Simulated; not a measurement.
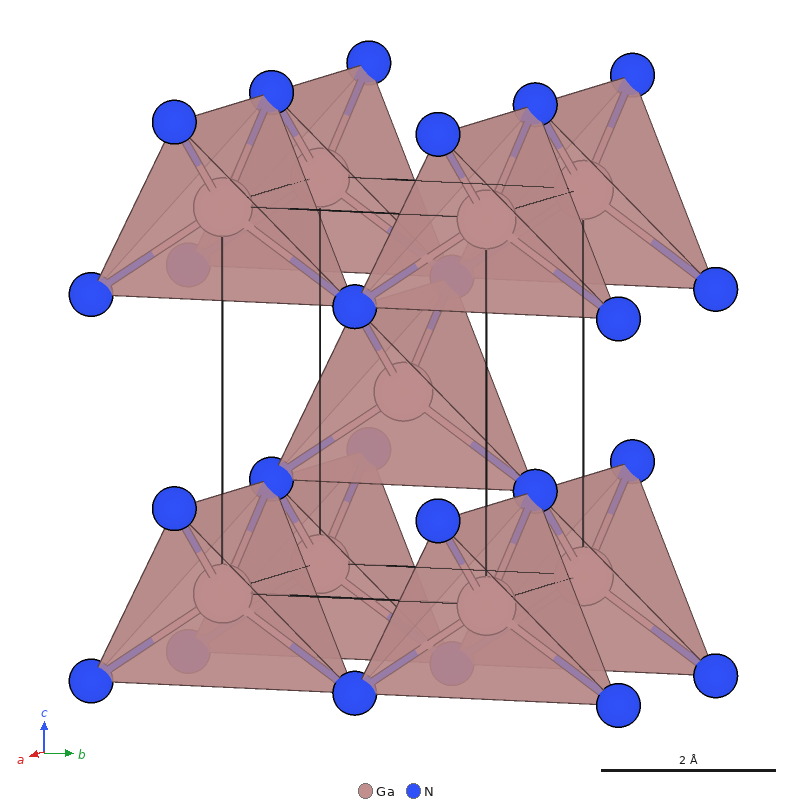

The crystal in a polyhedral representation, seen slightly off an axis. The edges of the conventional unit cell are marked. A few atoms beyond the faces are included.

GaN, space group Imm2 (No. 44), a = 3.090 Å, b = 3.271 Å, c = 4.498 Å, α = 90.00°, β = 90.00°, γ = 90.00°. The structure was taken from a structure type filled with these elements by a generator (whether the compound takes this form wasn't checked). The cell was then strained or its atoms displaced on purpose. A calculation with the program used it as input.

This one geometry was computed with an electronic-structure code (DFT, plane waves, PAW) at three levels of theory: r2SCAN, PBE and HSE06. It was relaxed with r2SCAN and then strained.

> Which level gives the highest pressure at this volume, and what does that say about its equilibrium volume?

Highest: PBE (6.4 GPa), which points to the largest equilibrium volume. Lowest, with the smallest volume: r2SCAN (0.2 GPa) and HSE06 (0.2 GPa). Levels within 0.5 GPa of each other can't be told apart.

> How does the band gap change with the level of theory?

PBE: a gap of 1.50 eV, direct; r2SCAN: a gap of 1.91 eV, direct; HSE06: a gap of 2.75 eV, direct.

> Collect the results in a table.

| level | cutoff (eV) | k-mesh of the run's cell | gap (eV) | pressure (GPa) |
| --- | --- | --- | --- | --- |
| r2SCAN | 500 | 10×10×10 | 1.91 | 0.2 |
| PBE | 420 | 10×10×10 | 1.50 | 6.4 |
| HSE06 | 420 | 6×6×6 | 2.75 | 0.2 |

Gaps are taken on the k-mesh, the band path or extra points of each run.

Wall-clock times with 2 atoms in the input: PBE single point, 1.4 s; r2SCAN single point, 2.9 s; HSE06 single point, 15 s. They ran on 4 threads (processor not recorded). The times give a sense of scale, and aren't a controlled comparison. The program was a development build.
